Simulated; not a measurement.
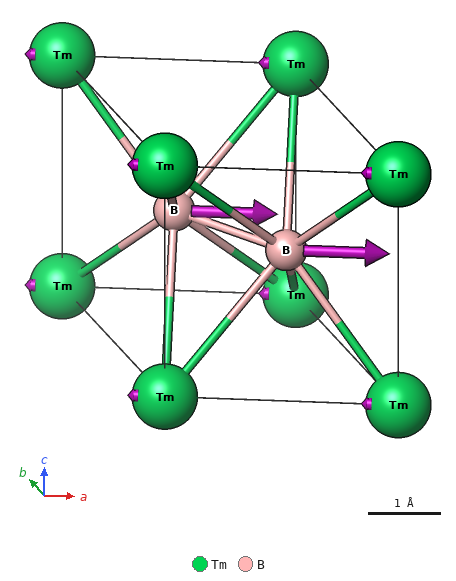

One vibrational mode of crystalline TmB₂ (a generated structure) at the zone centre. The purple arrows are the displacements of the atoms (eigenvector over the root of the mass), of arbitrary overall length and sign. Style: ball-and-stick. Shown: the cell of the calculation, from a free direction.

Theory: DFT PBE, scalar-relativistic, plane waves, PAW; 4f electrons in the core of a trivalent norm-conserving potential. Set-up: plane-wave cutoff 690 eV; k-point mesh 18 × 18 × 12; occupations fermi dirac; smearing width 0.15 eV; no spin polarisation.

The frequencies depend somewhat on the k-mesh and the smearing.

Q: What mode is this, and where does it lie in the spectrum?

A: This is the E₁u mode (doubly degenerate; one member of the set is drawn) at 10.2 THz, the lowest optical level, infrared-active by symmetry. The B sublattice moves against the Tm sublattice, along a; the kinetic energy is shared as B 89 %, Tm 11 %. In this calculation the crystal has no gap, so free carriers would screen its infrared response.

The PBE phonon run behind this took 58 min of wall time on one thread of Arm Neoverse V1, with a peak memory of 1.8 GiB. Command: `dft run input.yaml --threads 1 --pin off --max-ram 2560MiB --backend cpu --events-out ev --progress --plain --runs-dir out`. The host was shared with other jobs. The program was a development build.
